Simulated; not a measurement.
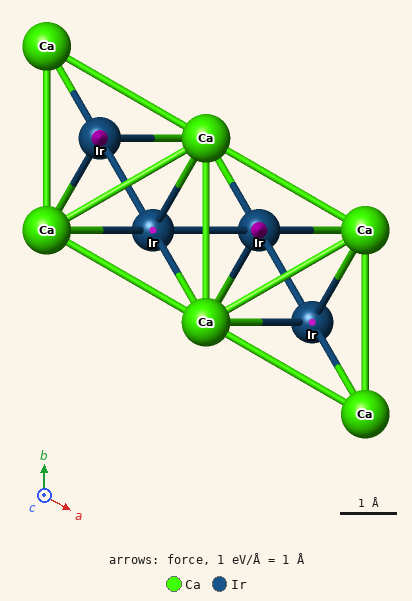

Starting geometry of a crystal of CaIr₂ (a generated structure, set up in P-3m1) (coarse preliminary run) with the computed forces as purple arrows. The picture is a ball-and-stick view of the cell of the calculation, repeated 2 × 1 × 1 with one cell outlined, seen along the c axis.

All numbers below come from DFT PBE, scalar-relativistic, plane waves, PAW. Settings: plane-wave cutoff 420 eV; k-point mesh 6 × 6 × 4; occupations gaussian; smearing width 0.1 eV; no spin polarisation; cell and atoms relaxed; force threshold 0.04 eV/Å; at most 70 steps.

What follows when this structure is relaxed?

It isn't relaxed: the largest force vector, on Ir atoms, is 1.12 eV/Å. Measured relative to the changing cell, the final displacements run against the starting forces (cosine between the two patterns −1.00). Over 5 accepted moves (6 points after the start) the energy falls by 1.718 eV per cell of the calculation. The largest force component goes from 1.1 to 0.0012 eV/Å. Pressure: −20.52 GPa at the start and −0.01 GPa at the end. At 1 point the geometry stayed and the basis and grid were re-selected for the new cell (energy shift of 4.9 meV per cell of the calculation at most each time). The largest moves relative to the cell, 0.084 Å, are those of Ir atoms. Ca stays in place. The drawn cell changes as follows: a = b 3.340 → 2.886 Å (−13.6 %), c 7.444 → 7.146 Å (−4.0 %); the volume changes by −28.3 %. Among the contacts that change: Ca–Ca 3.340 → 2.886 Å, Ir–Ir 3.340 → 2.886 Å, Ca–Ir 3.302 → 2.995 Å, Ir–Ir 2.838 → 2.733 Å. Among the angles between lasting bonds that change: Ir–Ir–Ir 72.1° → 63.7°, Ca–Ir–Ir 113.4° → 119.3°, Ca–Ir–Ir 172.9° → 176.2°. The space group stays P-3m1 (No. 164). The run took 8 s on 1 thread of Intel(R) Xeon(R) 6975P-C (Granite Rapids), with other jobs on the host, peak memory 0.47 GiB.
